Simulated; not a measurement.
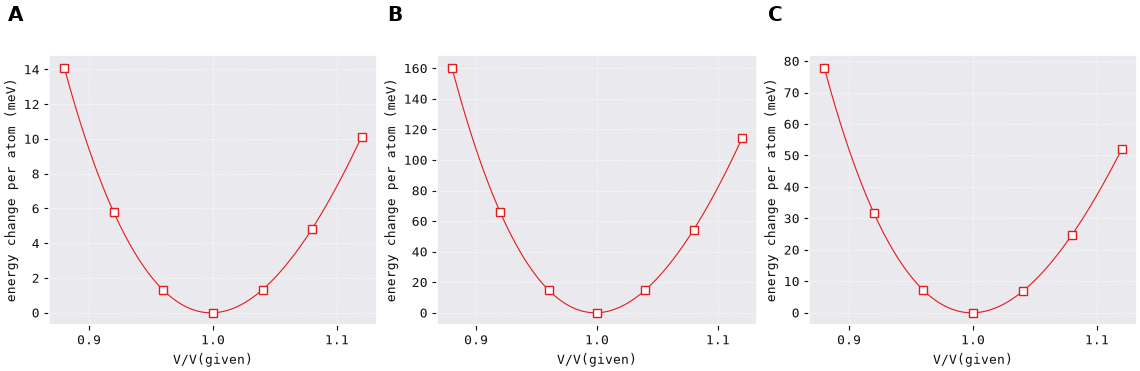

Each panel shows the energy change per atom against V/V(given) for one of these solids: K, P6_3/mmc (No. 194), 74.1 Å³/atom; Si, P6/mmm (No. 191), 14.8 Å³/atom; W, Fd-3m (No. 227), 24.8 Å³/atom.

Method: plane-wave DFT, scalar-relativistic PAW made under PBE with cores redone for the functional, no dispersion; the given relaxed cell is scaled uniformly, energy at zero smearing counts from the unscaled cell, pressure at the given Fermi-Dirac smearing is positive in compression. Level: PBE, no spin polarisation.

Match the panels to the solids.

Answer. A is K (energy change per atom from 0.00 meV to 14.10 meV, V0 73.95 Å³/atom, B0 3.56 GPa); B is W (energy change per atom from 0 meV to 160 meV, V0 24.76 Å³/atom, B0 120 GPa); C is Si (energy change per atom from 0.00 meV to 77.90 meV, V0 14.79 Å³/atom, B0 94.5 GPa).

Time and hardware: 21 timed runs behind this (PBE equation of state; inputs of 2 to 4 atoms) took 3.3 to 14 s of wall time each (median 5.6 s), on one thread of Intel Xeon Platinum 8259CL (Skylake/Cascade Lake). The hosts were shared, and the program was a development build.
